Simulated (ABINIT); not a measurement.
# Si (P6_422) in ABINIT: reference runs

How does Si come out in PBE? The cell is run as given and disturbed.

Program: ABINIT 10.8.3 (patched build). These are calculated values, not measurements. Logs are shortened: lines on timing, memory, paths and dates and some standing lists are left out, and cuts for length are marked. The log counts tension as positive stress, the text compression.

## (1) Starting point

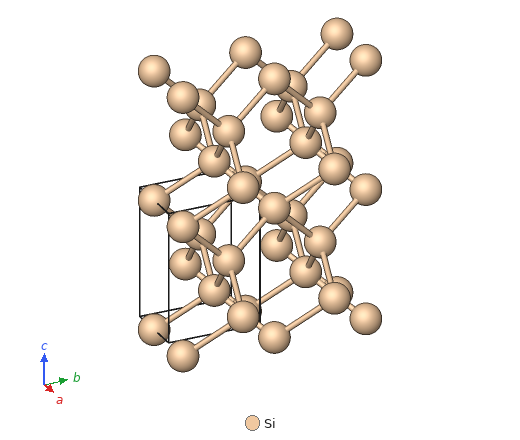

The structure, seen slightly off an axis (silicon light orange).

The cell was built by a generator and needn't be a form met in nature.

## (2) Single point, PBE

Contents of run.abi:

```
# Pseudopotentials
pp_dirpath "./"
pseudos "Si.GGA_PBE-JTH.xml"

# Structure
structure "poscar:POSCAR"
natom 3

# Plane-wave basis
ecut 408.170794 eV
pawecutdg 30.0
pawxcdev 0

# k points
kptopt 1
ngkpt 8 8 7
nshiftk 1
shiftk 0.0 0.0 0.0

# Exchange and correlation
ixc 11

# Bands and occupations
nband 10
occopt 3
tsmear 0.05 eV

# SCF cycle
nstep 100
tolvrs 1.0e-9

# Output
iomode 3
prtwf 0
prtden 0
prteig 0
prtebands 0
enunit 2
```

Contents of POSCAR:

```
Si
1.0
    3.9057500000      0.0000000000      0.0000000000
   -1.9528700000      3.3824800000      0.0000000000
    0.0000000000      0.0000000000      4.1166600000
Si
3
Direct
    0.0000000000      0.5000000000      0.3333300000  Si
    0.5000000000      0.5000000000      0.6666700000  Si
    0.5000000000      0.0000000000      0.0000000000  Si
```

Potentials or basis: JTH PAW PBE v2.0.

Command:

```console
$ abinit run.abi > log 2>&1
```

run.abo:

```text
.Version 10.8.3 of ABINIT
 Symmetries : space group P6_4 2 2 (#181); Bravais hP (primitive hexag.)
================================================================================
 Values of the parameters that define the memory need of the present run
     intxc =       0    ionmov =       0      iscf =      17    lmnmax =       8
     lnmax =       4     mgfft =      30  mpssoang =       2    mqgrid =    3001
     natom =       3  nloc_mem =       2    nspden =       1   nspinor =       1
    nsppol =       1      nsym =      12    n1xccc =       1    ntypat =       1
    occopt =       3   xclevel =       2
       mpw =        1039          nfft =       21870          nkpt =          40
 PAW method is used; the additional fine FFT grid is defined by:
   mgfftf=        40    nfftf =     64000
================================================================================
================================================================================

--------------------------------------------------------------------------------
------------- Echo of variables that govern the present computation ------------
--------------------------------------------------------------------------------
 -outvars: echo values of preprocessed input variables --------
            acell      7.3807965008E+00  7.3807965008E+00  7.7793599535E+00 Bohr
              amu      2.80855000E+01
             ecut      1.50000000E+01 Hartree
           enunit           2
              ixc          11
         kptrlatt        8    0    0      0    8    0      0    0    7
          kptrlen      5.44555197E+01
            natom           3
            nband          10
            ngfft          27      27      30
          ngfftdg          40      40      40
             nkpt          40
            nstep         100
             nsym          12
           ntypat           1
           occopt           3
        pawecutdg      3.00000000E+01 Hartree
         pawxcdev           0
           prtden           0
        prtebands           0
           prteig           0
            prtwf           0
            rprim      1.0000000000E+00  0.0000000000E+00  0.0000000000E+00
                      -5.0000000000E-01  8.6602540378E-01  0.0000000000E+00
                       0.0000000000E+00  0.0000000000E+00  1.0000000000E+00
          spgroup         181
           tolvrs      1.00000000E-09
           tsmear      1.83746611E-03 Hartree
            typat      1  1  1
           useylm           1
           xangst     -9.7643732597E-01  1.6912390590E+00  1.3722200000E+00
                       9.7643732597E-01  1.6912390590E+00  2.7444400000E+00
                       1.9528746519E+00 -1.5889172933E-16  9.5217180507E-17
            xcart     -1.8451991252E+00  3.1959786349E+00  2.5931199845E+00
                       1.8451991252E+00  3.1959786349E+00  5.1862399690E+00
                       3.6903982504E+00 -3.0026185211E-16  1.7993439364E-16
             xred     -7.1048964920E-18  5.0000000000E-01  3.3333333333E-01
                       5.0000000000E-01  5.0000000000E-01  6.6666666667E-01
                       5.0000000000E-01 -4.6974946708E-17  2.3129716932E-17
            znucl       14.00000

================================================================================

 chkinp: Checking input parameters for consistency.

================================================================================
== DATASET  1 ==================================================================

--- !DatasetInfo
iteration_state: {dtset: 1, }
dimensions: {natom: 3, nkpt: 40, mband: 10, nsppol: 1, nspinor: 1, nspden: 1, mpw: 1039, }
cutoff_energies: {ecut:  15.0, pawecutdg:  30.0, }
electrons: {nelect:   1.20000000E+01, charge:   0.00000000E+00, occopt:   3.00000000E+00, tsmear:   1.83746611E-03, }
meta: {optdriver: 0, ionmov: 0, optcell: 0, iscf: 17, paral_kgb: 0, }
...

 Exchange-correlation functional for the present dataset will be:
  GGA: Perdew-Burke-Ernzerhof functional - ixc=11
  J.P.Perdew, K.Burke, M.Ernzerhof, PRL 77, 3865 (1996)

 Real(R)+Recip(G) space primitive vectors, cartesian coordinates (Bohr,Bohr^-1):
 R(1)=  7.3807965  0.0000000  0.0000000  G(1)=  0.1354867  0.0782233  0.0000000
 R(2)= -3.6903983  6.3919573  0.0000000  G(2)=  0.0000000  0.1564466  0.0000000
 R(3)=  0.0000000  0.0000000  7.7793600  G(3)=  0.0000000  0.0000000  0.1285453
 Unit cell volume ucvol=  3.6701259E+02 bohr^3
 Angles (23,13,12)=  9.00000000E+01  9.00000000E+01  1.20000000E+02 degrees

 Coarse grid specifications (used for wave-functions):

 getcut: wavevector=  0.0000  0.0000  0.0000  ngfft=  27  27  30
         ecut(hartree)=     15.000   => boxcut(ratio)=   2.02249

 Fine grid specifications (used for densities):

 getcut: wavevector=  0.0000  0.0000  0.0000  ngfft=  40  40  40
         ecut(hartree)=     30.000   => boxcut(ratio)=   2.08540

--- Pseudopotential description ------------------------------------------------
- pspini: atom type   1  psp file is ./Si.GGA_PBE-JTH.xml
 Pseudopotential format is: paw10
 basis_size (lnmax)=  4 (lmn_size=  8), orbitals=   0   0   1   1
 Spheres core radius: rc_sph= 1.90944987
 Shapefunction is BESSEL type: shapef(r,l)=aa(1,l)*jl(q(1,l)*r)+aa(2,l)*jl(q(2,l)*r)
 Radius for shape functions =  1.60149249
 Compensation charge density is not taken into account in XC energy/potential

   1.70362051E+02                                ecore*ucvol(ha*bohr**3)
--------------------------------------------------------------------------------

================================================================================

--- !BeginCycle
iteration_state: {dtset: 1, }
solver: {iscf: 17, nstep: 100, nline: 4, wfoptalg: 10, }
tolerances: {tolvrs: 1.00E-09, }
...

     iter   Etot(hartree)      deltaE(h)  residm     nres2
 ETOT  1  -11.917922871724    -1.192E+01 4.390E-02 2.589E+00
 ETOT  2  -11.938436092758    -2.051E-02 4.680E-03 4.376E-01
 ETOT  3  -11.937459758186     9.763E-04 1.107E-02 3.902E-03
 ETOT  4  -11.937504435156    -4.468E-05 5.249E-04 6.693E-04
 ETOT  5  -11.937512156814    -7.722E-06 1.412E-04 1.446E-05
 ETOT  6  -11.937512560379    -4.036E-07 7.487E-05 1.694E-06
 ETOT  7  -11.937512686648    -1.263E-07 5.028E-05 1.869E-07
 ETOT  8  -11.937512710580    -2.393E-08 2.238E-05 3.041E-08
 ETOT  9  -11.937512715893    -5.314E-09 2.319E-05 2.579E-09
 ETOT 10  -11.937512717020    -1.127E-09 1.053E-05 2.220E-10

 At SCF step   10       nres2   =  2.22E-10 < tolvrs=  1.00E-09 =>converged.

 Cartesian components of stress tensor (hartree/bohr^3)
  sigma(1 1)=  4.92339136E-06  sigma(3 2)=  0.00000000E+00
  sigma(2 2)=  4.92339136E-06  sigma(3 1)=  0.00000000E+00
  sigma(3 3)=  3.19400368E-06  sigma(2 1)=  0.00000000E+00

--- !ResultsGS
iteration_state: {dtset: 1, }
comment   : Summary of ground state results
lattice_vectors:
- [  7.3807965,   0.0000000,   0.0000000, ]
- [ -3.6903983,   6.3919573,   0.0000000, ]
- [  0.0000000,   0.0000000,   7.7793600, ]
lattice_lengths: [   7.38080,    7.38080,    7.77936, ]
lattice_angles: [ 90.000,  90.000, 120.000, ] # degrees, (23, 13, 12)
lattice_volume:   3.6701259E+02
convergence: {deltae: -1.127E-09, res2:  2.220E-10, residm:  1.053E-05, diffor: null, }
etotal    :  -1.19375127E+01
entropy   :   0.00000000E+00
fermie    :   2.43366688E-01
cartesian_stress_tensor: # hartree/bohr^3
- [  4.92339136E-06,   0.00000000E+00,   0.00000000E+00, ]
- [  0.00000000E+00,   4.92339136E-06,   0.00000000E+00, ]
- [  0.00000000E+00,   0.00000000E+00,   3.19400368E-06, ]
pressure_GPa:  -1.2789E-01
xred      :
- [ -7.1049E-18,   5.0000E-01,   3.3333E-01, Si]
- [  5.0000E-01,   5.0000E-01,   6.6667E-01, Si]
- [  5.0000E-01,  -4.6975E-17,   2.3130E-17, Si]
cartesian_forces: # hartree/bohr
- [  7.60036881E-31,  -4.38807498E-31,  -7.11284642E-23, ]
- [ -3.80018440E-31,   2.19403749E-31,   1.42256928E-22, ]
- [ -3.80018440E-31,   2.19403749E-31,  -7.11284642E-23, ]
force_length_stats: {min:   7.11284642E-23, max:   1.42256928E-22, mean:   9.48379523E-23, }
...

 Integrated electronic density in atomic spheres:
 ------------------------------------------------
 Atom  Sphere_radius  Integrated_density
    1        1.90945          1.50965592
    2        1.90945          1.50965592
    3        1.90945          1.51593030

================================================================================

 ----iterations are completed or convergence reached----

 Mean square residual over all n,k,spin=   34.130E-09; max=  10.529E-06
 reduced coordinates (array xred) for    3 atoms
      -0.000000000000      0.500000000000      0.333333333333
       0.500000000000      0.500000000000      0.666666666667
       0.500000000000     -0.000000000000      0.000000000000
 rms dE/dt=  5.5333E-22; max dE/dt=  8.4145E-30; dE/dt below (all hartree)
    1      -0.000000000000      0.000000000000      0.000000000000
    2       0.000000000000      0.000000000000     -0.000000000000
    3       0.000000000000      0.000000000000      0.000000000000

 cartesian coordinates (angstrom) at end:
    1     -0.97643732597449     1.69123905899452     1.37222000000000
    2      0.97643732597449     1.69123905899452     2.74444000000000
    3      1.95287465194899    -0.00000000000000     0.00000000000000

 cartesian forces (hartree/bohr) at end:
    1      0.00000000000000    -0.00000000000000    -0.00000000000000
    2     -0.00000000000000     0.00000000000000     0.00000000000000
    3     -0.00000000000000     0.00000000000000    -0.00000000000000
 frms,max,avg= 5.8076148E-23 1.4225693E-22   0.000E+00  0.000E+00  0.000E+00 h/b

 cartesian forces (eV/Angstrom) at end:
    1      0.00000000000000    -0.00000000000000    -0.00000000000000
    2     -0.00000000000000     0.00000000000000     0.00000000000000
    3     -0.00000000000000     0.00000000000000    -0.00000000000000
 frms,max,avg= 2.9863956E-21 7.3151454E-21   0.000E+00  0.000E+00  0.000E+00 e/A
 length scales=  7.380796500822  7.380796500822  7.779359953480 bohr
              =  3.905749303898  3.905749303898  4.116660000000 angstroms
 Fermi (or HOMO) energy (hartree) =   0.24337   Average Vxc (hartree)=  -0.37112
 Eigenvalues (hartree) for nkpt=  40  k points:
 kpt#   1, nband= 10, wtk=  0.00223, kpt=  0.0000  0.0000  0.0000 (reduced coord)
  -0.22721    0.05735    0.05735    0.12341    0.21889    0.21889    0.27913    0.27913
   0.37943    0.43075
      occupation numbers for kpt#   1
   2.00000    2.00000    2.00000    2.00000    2.00000    2.00000    0.00000    0.00000
   0.00000    0.00000
 prteigrs : prtvol=0 or 1, do not print more k-points.

 Fermi (or HOMO) energy (eV) =   6.62234   Average Vxc (eV)= -10.09874
 Eigenvalues (   eV  ) for nkpt=  40  k points:
 kpt#   1, nband= 10, wtk=  0.00223, kpt=  0.0000  0.0000  0.0000 (reduced coord)
  -6.18271    1.56065    1.56068    3.35808    5.95630    5.95630    7.59551    7.59558
  10.32494   11.72131
 prteigrs : prtvol=0 or 1, do not print more k-points.

--- !EnergyTerms
iteration_state     : {dtset: 1, }
comment             : Components of total free energy in Hartree
kinetic             :  4.49131418736638E+00
hartree             :  4.96818078508419E-01
xc                  : -7.15974185801206E+00
Ewald energy        : -1.33817269635415E+01
psp_core            :  4.64185850044397E-01
local_psp           : -2.37277615640020E+00
PAW spherical_terms :  5.52442348305010E+00
internal            : -1.19375033789844E+01
'-kT*entropy'       : -2.58797200788122E-05
total_energy        : -1.19375292587045E+01
total_energy_eV     : -3.24836719481308E+02
...

--- !EnergyTermsDC
iteration_state     : {dtset: 1, }
comment             : '"Double-counting" decomposition of free energy'
band_energy         :  5.33871746045295E-01
Ewald energy        : -1.33817269635415E+01
psp_core            :  4.64185850044397E-01
xc_dc               : -2.55432113610309E+00
PAW spherical_terms :  3.00050366625501E+00
internal            : -1.19374868372999E+01
'-kT*entropy'       : -2.58797200788122E-05
total_energy_dc     : -1.19375127170200E+01
total_energy_dc_eV  : -3.24836269359140E+02
...

--- !EnergyTermsWithPAWCore
iteration_state     : {dtset: 1, }
comment             : 'Components of total free energy, including PAW core contributions'
Total energy        : -8.70085014058924E+02
Total energy DC     : -8.70084997517240E+02
Total energy (eV)   : -2.36762193843972E+04
Total energy DC (eV): -2.36762189342750E+04
...

 Cartesian components of stress tensor (hartree/bohr^3)
  sigma(1 1)=  4.92339136E-06  sigma(3 2)=  0.00000000E+00
  sigma(2 2)=  4.92339136E-06  sigma(3 1)=  0.00000000E+00
  sigma(3 3)=  3.19400368E-06  sigma(2 1)=  0.00000000E+00

-Cartesian components of stress tensor (GPa)         [Pressure= -1.2789E-01 GPa]
- sigma(1 1)=  1.44851175E-01  sigma(3 2)=  0.00000000E+00
- sigma(2 2)=  1.44851175E-01  sigma(3 1)=  0.00000000E+00
- sigma(3 3)=  9.39708327E-02  sigma(2 1)=  0.00000000E+00

== END DATASET(S) ==============================================================
================================================================================

 -outvars: echo values of variables after computation  --------
            acell      7.3807965008E+00  7.3807965008E+00  7.7793599535E+00 Bohr
           etotal     -1.1937512717E+01
            fcart      7.6003688052E-31 -4.3880749756E-31 -7.1128464220E-23
                      -3.8001844026E-31  2.1940374878E-31  1.4225692844E-22
                      -3.8001844026E-31  2.1940374878E-31 -7.1128464220E-23
            rprim      1.0000000000E+00  0.0000000000E+00  0.0000000000E+00
                      -5.0000000000E-01  8.6602540378E-01  0.0000000000E+00
                       0.0000000000E+00  0.0000000000E+00  1.0000000000E+00
           strten      4.9233913632E-06  4.9233913632E-06  3.1940036828E-06
                       0.0000000000E+00  0.0000000000E+00  0.0000000000E+00
           xangst     -9.7643732597E-01  1.6912390590E+00  1.3722200000E+00
                       9.7643732597E-01  1.6912390590E+00  2.7444400000E+00
                       1.9528746519E+00 -1.5889172933E-16  9.5217180507E-17
             xred     -7.1048964920E-18  5.0000000000E-01  3.3333333333E-01
                       5.0000000000E-01  5.0000000000E-01  6.6666666667E-01
                       5.0000000000E-01 -4.6974946708E-17  2.3129716932E-17
 Calculation completed.
```

It took 14 s on 1 thread of Arm Neoverse V1, shared host; peak memory 0.1 GiB.

Results:

```
Free energy                                           : -324.8363 eV
Pressure                                              : -0.1 GPa
Band gap on the k mesh                                : 0.11 eV, indirect (least direct gap 1.50 eV)
Valence electrons inside the program's atomic spheres : Si 1.51, 1.52 (radii [1.0104] Å)
```

Levels at points of the mesh, in eV from the valence-band top:
```
           k point  band 2  band 3  band 4  band 5  band 6  band 7  band 8  band 9  band 10
(0.00, 0.00, 0.00)   -5.02   -5.02   -3.23   -0.63   -0.63    1.01    1.01    3.74     5.14
(0.50, 0.00, 0.00)   -9.09   -4.32   -3.08   -2.72   -1.81    0.11    0.64    4.37     5.03
```

Caveat: an odd mesh through Γ misses points on the zone boundary, where band edges often lie. PBE gaps usually lie below the measured ones, often by a third to a half.

(Part 1 of 2 ends here.)
